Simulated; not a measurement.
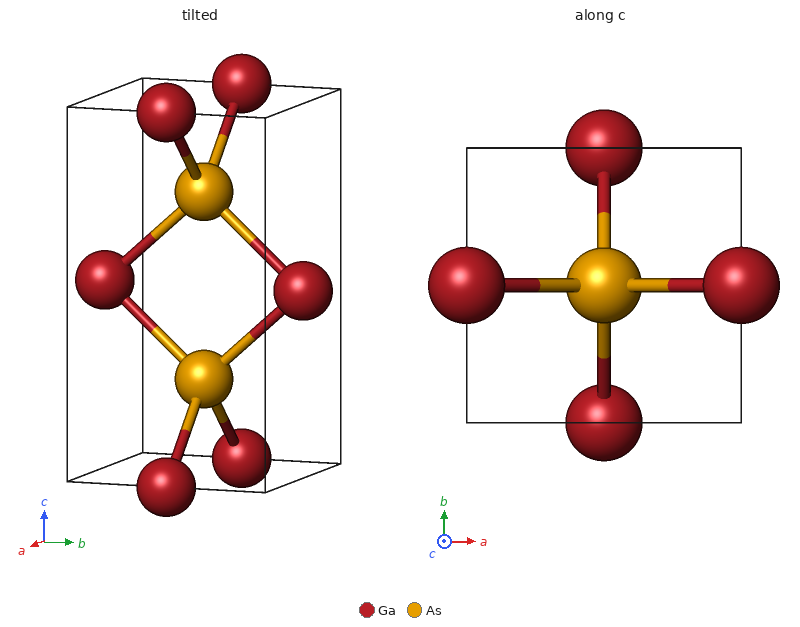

Structure drawing (ball-and-stick), viewed slightly off an axis and along the c axis. The frame is the conventional unit cell; atoms at its boundary are shown with their periodic copies. Cell: a = 3.82 Å, b = 3.82 Å, c = 6.82 Å, α = 90.00°, β = 90.00°, γ = 90.00°.

The model was built from a structure type filled with these elements by a generator (whether the compound takes this form wasn't checked). Earlier steps of the study may have refined or changed the cell and positions. It was run through an electronic-structure code as a DFT input.

> Give a description of the structure.

The formula is GaAs. Space group P4_2/mmc (No. 131), lattice primitive tetragonal. The cell comprises 2 formula units: 2 Ga, 2 As. The neighbours of Ga are four As in a distorted square planar arrangement at about 2.6 Å. Each As atom has four Ga in a distorted tetrahedral arrangement at about 2.6 Å around it. The bonds build a three-dimensional framework.

Theory: DFT PBE, scalar-relativistic, plane waves, PAW. Numerical settings: wavefunction cutoff 420 eV, k-point mesh 12×12×8, Gaussian smearing of 0.1 eV, no spin polarisation.

> Is it conducting or gapped at this level?

A metal: bands cross the Fermi level.

> List the Bader charges.

Ga +0.48 e; As -0.48 e.

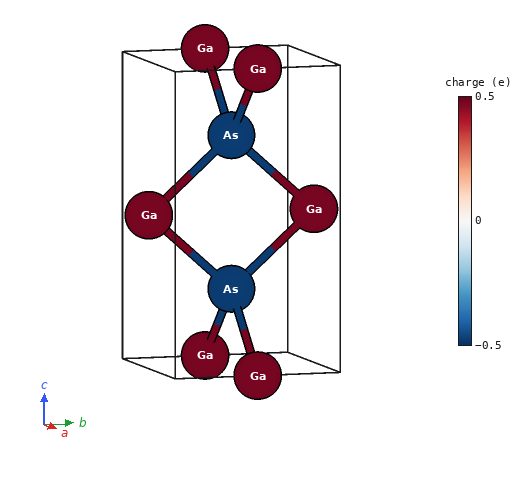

The atoms coloured by those charges. The run's cell of 4 atoms is drawn.

> Does this geometry sit at a stationary point of the energy?

Yes. All forces vanish to within 0.01 eV/Å. The pressure is 0.0 GPa, close to zero.

The PBE single point behind this (4 atoms in its input) took 79 s of wall time on one thread of Intel Xeon Platinum 8488C (Sapphire Rapids), with a peak memory of 0.83 GiB. The command was `dft run input.yaml --threads 1 --pin off --max-ram 2048MiB --backend cpu --events-out ev --progress --plain --runs-dir out`. The host was shared, and the program was a development build.
